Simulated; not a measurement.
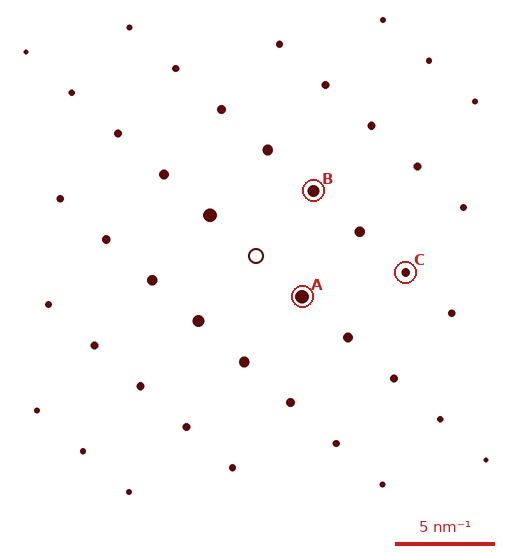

Simulated selected-area electron diffraction pattern (80 kV, kinematic approximation, thin crystal, B = 0.8 Å² for all atoms). The zone axis points towards the electron source and the pattern is seen from the source side.

Crystal: In, space group Pm-3m (No. 221), a = 3.21 Å. Structure: the input geometry of an electronic-structure calculation (not necessarily at equilibrium); the starting structure was generated, so it need not be a known form of this composition.

Spot A is indexed 0 0 -1 and spot B -1 1 0.

Q: Give hkl for C.

A: C = 2A + B = -1 1 -2 (d = 1.312 Å).

Q: Find the zone axis.

A: The cross product of A and B is parallel to [110]; every spot obeys hu + kv + lw = 0.

Cost: the run behind this took 2.5 s of wall time on 2 threads (processor not recorded). The program was a development build.
